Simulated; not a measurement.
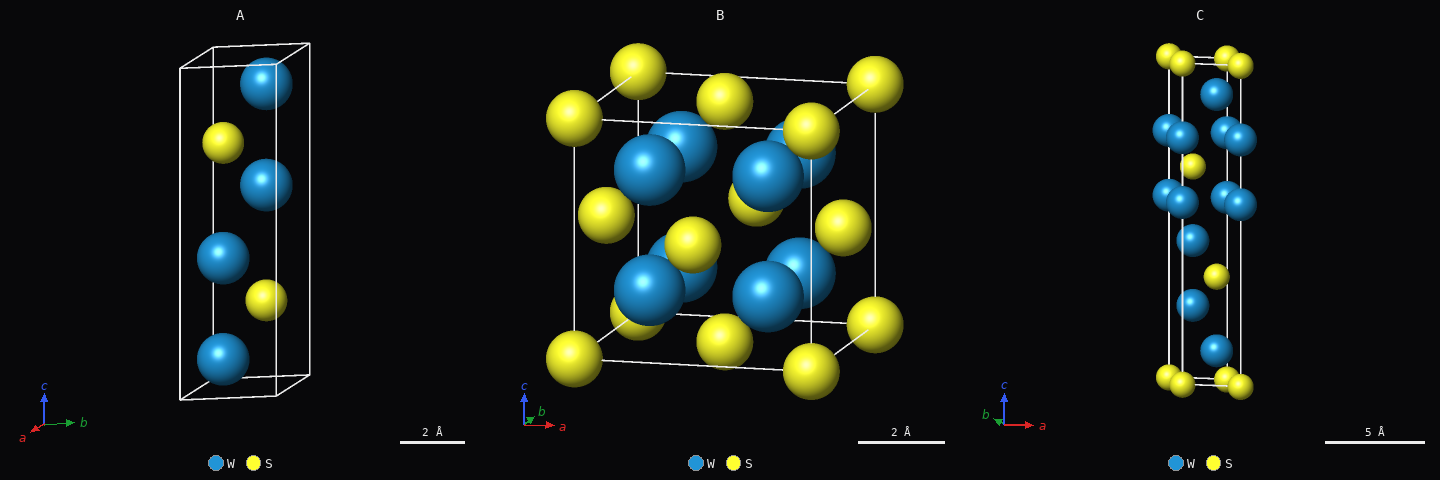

Three structures of W₂S, each relaxed to rest (conventional cells in solid outline, small ones repeated, each panel with its own scale). Method: DFT PBE, scalar-relativistic, plane waves, PAW, without spin polarisation.

**What are the structures shown?**

A: 6 atoms a cell on a primitive hexagonal lattice, P6_3/mmc; B: antifluorite, Fm-3m; C: 9 atoms a cell on a rhombohedral (trigonal R) lattice, R3m.

**Rank them by energy, lowest first.**

A, then C (+93 meV/atom) and B (+947 meV/atom), energies at zero smearing.

**Collect the results in a table.**

| panel | structure | E − E(lowest) (meV/atom) | volume (Å³/atom) | gap (eV) |
| --- | --- | --- | --- | --- |
| A | P6_3/mmc | 0 | 15.0 | metal |
| C | R3m | 93 | 15.0 | metal |
| B | Fm-3m | 947 | 15.7 | metal |

Some of these may be structure types tried for this composition rather than known phases, and the most stable form need not be among them. Gaps are taken on the k-mesh, the band path or extra points of each run.

Time and hardware: 3 timed runs behind this (PBE cell relaxation; inputs of 3 to 6 atoms) took 25 s to 6 min of wall time each, on one thread of Arm Neoverse V1. The hosts were shared, and the program was a development build.
